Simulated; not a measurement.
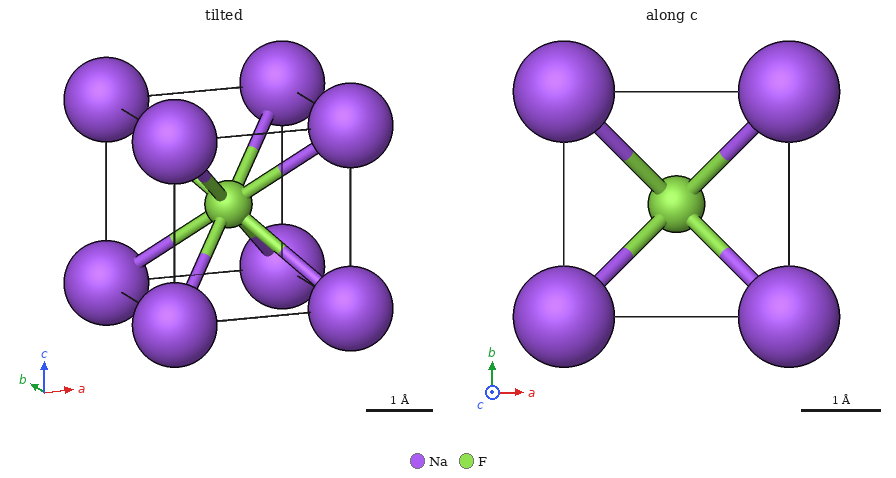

Ball-and-stick drawing of the structure, looking slightly off an axis and along the c axis. The outline marks the conventional unit cell.

NaF, caesium chloride (CsCl, B2) type, space group Pm-3m (No. 221), a = 2.860 Å, b = 2.860 Å, c = 2.860 Å, α = 90.00°, β = 90.00°, γ = 90.00°. Starting structure: a structure type filled with these elements by a generator (whether the compound takes this form wasn't checked). The cell was then strained or its atoms displaced on purpose. It was run through an electronic-structure code as a DFT input.

This one geometry was computed with an electronic-structure code (DFT, plane waves, PAW) at three levels of theory: HSE06, r2SCAN and PBE. It was relaxed with r2SCAN and then strained.

> Which level gives the highest pressure at this volume, and what does that say about its equilibrium volume?

Highest: PBE (0.3 GPa), which points to the largest equilibrium volume. Lowest, with the smallest volume: r2SCAN (-3.6 GPa). Levels within 0.5 GPa of each other can't be told apart.

> How does the band gap change with the level of theory?

PBE: a gap of 5.69 eV, indirect; r2SCAN: a gap of 6.60 eV, indirect; HSE06: a gap of 7.85 eV, indirect.

> Collect the results in a table.

| level | cutoff (eV) | k-mesh of the run's cell | gap (eV) | pressure (GPa) |
| --- | --- | --- | --- | --- |
| HSE06 | 420 | 6×6×6 | 7.85 | -1.9 |
| r2SCAN | 500 | 10×10×10 | 6.60 | -3.6 |
| PBE | 420 | 10×10×10 | 5.69 | 0.3 |

Gaps are taken on the k-mesh, the band path or extra points of each run.

Wall times with 2 atoms in the input: PBE single point, 0.47 s; r2SCAN single point, 1.1 s; HSE06 single point, 6.7 s. They ran on 4 threads (processor not recorded). Each time covers all that its run computed. The program was a development build.
